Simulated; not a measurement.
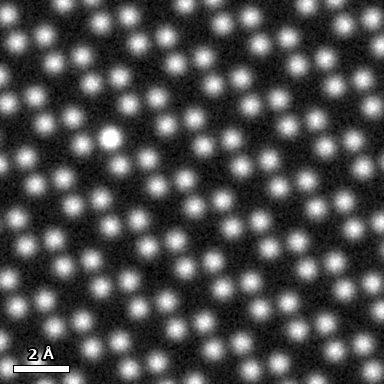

Z-contrast image of Ni (P6_3/mmc, No. 194) along [201]. The image is simulated as a sum over atoms of Z^1.6, blurred by a 0.50 Å probe (no channelling). The probe carries 15 % of its weight in a tail 2.5 times as wide. The display is stretched by a gamma of 0.65; percentages refer to the linear signal. Shot noise was added.

The sample is 1 repeat (6.3 Å) thick. One point defect was put into the perfect crystal, without relaxing the atoms around it. Brightness is counted from the darkest point of the image. Host structure: the geometry relaxed at fixed volume with the program, DFT r2SCAN, scalar-relativistic, plane waves, PAW; the starting structure was generated, so it need not be a known form of this composition.

### Where is the defect (in Å from the left and the top edge), and what does its contrast suggest?

At about 4 Å from the left and 5 Å from the top. The column is brighter, which points to a heavier atom. The column holds 1 atom (Ni) through the sample, and one Ni atom is replaced by Pd, so its peak rises to about 220 % of that of its equals.

Time and hardware: the r2SCAN fixed-volume relaxation behind this (2 atoms in its input) needed 66 s on 2 threads (processor not recorded). The program was a development build.
